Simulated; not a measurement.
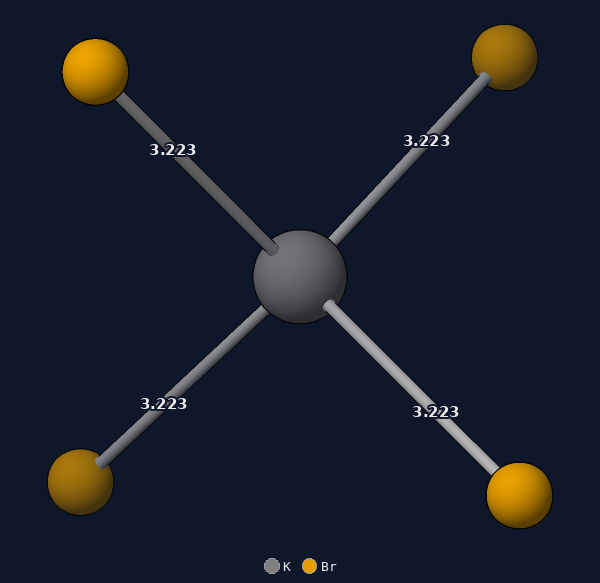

The surroundings of site K1 (at 0.000, 0.000, 0.000) in KBr (F-43m), with bond lengths in Å.

Origin of the cell: the end point of a relaxation with the program, DFT, PBE, plane waves, PAW; the starting structure was generated, so it need not be a known form of this composition.

```
CELL_PARAMETERS angstrom
7.44328 0.00000 0.00000
0.00000 7.44328 0.00000
0.00000 0.00000 7.44328
ATOMIC_POSITIONS crystal
K 0.00000 0.00000 0.00000
Br 0.25000 0.25000 0.75000
K 0.00000 0.50000 0.50000
Br 0.25000 0.75000 0.25000
K 0.50000 0.00000 0.50000
Br 0.75000 0.25000 0.25000
K 0.50000 0.50000 0.00000
Br 0.75000 0.75000 0.75000
```

Bond valence s = exp((R0 − d)/b), R0 fitted to published crystal structures with b = 0.37 Å; R0 in Å: K+–Br 2.661.

### Calculate the bond-valence sum of K1 from the bonds drawn.

4 × 0.219 = 0.88 v.u., against a formal valence of 1: underbonded (bonds long for this ion) by 0.12.

### And over the whole structure?

```tsv
site	x, y, z	formal valence	bond-valence sum	difference
K1	0.000, 0.000, 0.000	+1	0.88	-0.12
Br1	0.250, 0.250, 0.750	−1	0.88	-0.12
```

These sums include all anions within 5 Å. The global instability index (root mean square of the differences over all atoms) is 0.12 v.u.: moderate strain, common in real structures. Cells relaxed with PBE tend to have slightly long bonds, which would lower such sums; a cell held at other lengths needn't follow.

Timing: the PBE relaxation behind this (2 atoms in its input) took 8.3 s of wall time on 2 threads of Arm Neoverse N1, with a peak memory of 0.34 GiB. Command: `dft run input.yaml --threads 2 --pin off --max-ram 2211MiB --backend cpu --events-out ev --progress --plain --runs-dir out`. The host was shared, and the program was a development build.
